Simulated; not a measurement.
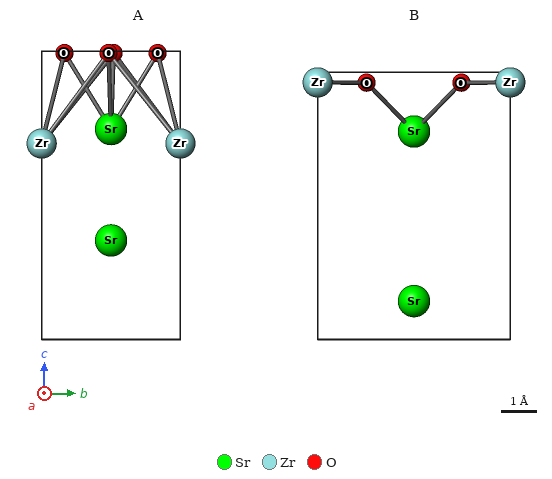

Two geometries of crystalline Sr2ZrO4 (a generated structure, set up in P4) (coarse preliminary run), drawn at one scale. One is the start of a relaxation, the other its converged end. The picture is a ball-and-stick view of the cell of the calculation, seen along the a axis.

All numbers below come from DFT PBE, scalar-relativistic, plane waves, PAW. Settings: plane-wave cutoff 420 eV; k-point mesh 4 × 4 × 2; occupations gaussian; smearing width 0.1 eV; no spin polarisation; cell and atoms relaxed; force threshold 0.04 eV/Å; at most 70 steps.

Which geometry has the lower energy?

Structure B is the relaxed one. Over 27 accepted moves (31 points after the start) the energy falls by 2655 meV per atom. The largest force component goes from 2.1 to 0.017 eV/Å. Pressure: 13.10 GPa at the start and 0.03 GPa at the end. The line search rejected the trial step at point 24 of the run, counted from 0. The SCF was repeated 3 times at an unchanged geometry on a basis and grid sized afresh for the cell, which shifted the energy by 192 meV per atom at most. The Zr atom moves most relative to the cell: 2.19 Å along +c. Largest moves by element: Zr 2.19 Å, Sr 1.56 Å, O 1.40 Å. The volume changes by +78.8 %, with a = b 4.041 → 5.611 Å (+38.9 %), c 8.397 → 7.785 Å (−7.3 %). Near-neighbour distances that change, for instance: O–O 1.337 → 3.969 Å, Sr–Sr 5.153 → 2.844 Å, Sr–Sr 3.244 → 4.940 Å, Sr–Zr 2.888 → 4.218 Å. Bonds break: O–O (1.34 → 3.97 Å). Bond angles that change, for instance: Sr–O–Sr 123.7° → 72.1°, O–Sr–O 63.1° → 107.9°. Within 0.06 Å the space group is P4 at the start and P4/mmm at the end; at a tighter tolerance small leftover displacements or strains of the cell lower it. The run took 4.2 min on 1 thread of Arm Neoverse V1 (shared host), peak memory 0.44 GiB.

Limits of the set-up: the k-point mesh is coarse for a cell with partly filled bands; layers or molecules are held without a dispersion correction, so any spacing between them is unreliable.
